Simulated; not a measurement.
ZnCd3S4

Input

```
crystal:
  lattice:
    - [-2.7122354592, 2.7122354592, 5.3873530767]
    - [2.7122354592, -2.7122354592, 5.3873530767]
    - [2.7122354592, 2.7122354592, -5.3873530767]
  atoms:
    - { symbol: Cd, position: [0.75, 0.25, 0.5] }
    - { symbol: S, position: [0.5, 0.0, 0.5] }
    - { symbol: Cd, position: [0.0, 0.0, 0.0] }
    - { symbol: S, position: [0.7317637432, 0.7317637432, 0.0] }
    - { symbol: Cd, position: [0.25, 0.75, 0.5] }
    - { symbol: S, position: [0.0, 0.5, 0.5] }
    - { symbol: Zn, position: [0.5, 0.5, 0.0] }
    - { symbol: S, position: [0.2682362568, 0.2682362568, 0.0] }
kpoints:
  mp_grid: { grid: [6, 6, 6] }
hamiltonian:
  xc: r2scan
scf:
  occupations: { method: fermi_dirac, width: 0.02 }
relax:
  f_tol: 0.005
  cell: {}
output:
  write_density: true
  write_potential: true
  elf: true
  volumetric_format: npy
```

Launched as:

```sh
dft run input.yaml --threads 2 --pin off --max-ram 20275MiB --backend cpu --events-out ev --progress --plain --runs-dir out
```

Below, planes, directions and counts refer to the conventional cell (a = 5.38 Å, b = 5.38 Å, c = 10.69 Å, α = 90.00°, β = 90.00°, γ = 90.00°).

The fields are those of the run's last geometry, not of the input's.

Space group I4/mmm; started from the ordered alloy on rocksalt lattice prototype, which need not be the ambient phase.

These are results of an electronic-structure code, DFT, r2SCAN, plane waves, PAW, not measurements.

> Predict the valence pseudo-density and electron localisation function between the atoms.

Zn–S (2.49 Å): ρ at the midpoint is about 0.39 e/Å³; the ELF peaks at about 0.90 in the valence shell of S, 0.8 Å from its nucleus, and is about 0.55 at the midpoint.
Cd–S (2.70 Å): ρ at the midpoint is about 0.3 e/Å³; the ELF peaks at about 0.85 in the valence shell of S, 0.8 Å from its nucleus, and drops to about 0.10 between the two atoms.
Zn–S (2.69 Å): ρ is about 0.26 e/Å³ halfway, with its minimum of 0.23 e/Å³ about 1.2 Å from Zn; the ELF peaks at about 0.85 in the valence shell of S, 0.8 Å from its nucleus, and drops to about 0.15 between the two atoms.
Cd–S (2.86 Å): ρ at the midpoint is about 0.21 e/Å³; the ELF peaks at about 0.85 in the valence shell of S, 0.8 Å from its nucleus, and drops to about 0.10 between the two atoms.

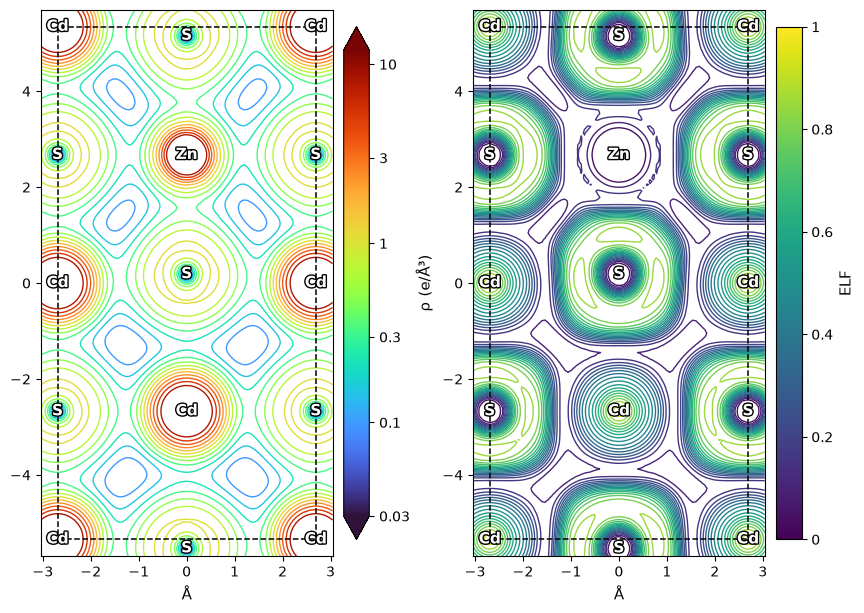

Computed valence pseudo-density and electron localisation function on the (010) plane of the conventional cell, in this order. 

The density is the valence pseudo-density of a PAW calculation; it isn't the true density close to the nuclei.

Timing: the r2SCAN relaxation behind this (8 atoms in its input) needed 51 s of wall time on 2 threads of AMD EPYC 7R13 (Zen 3), with a peak memory of 1.4 GiB. The host was shared, so the time is rough. The program was a development build.
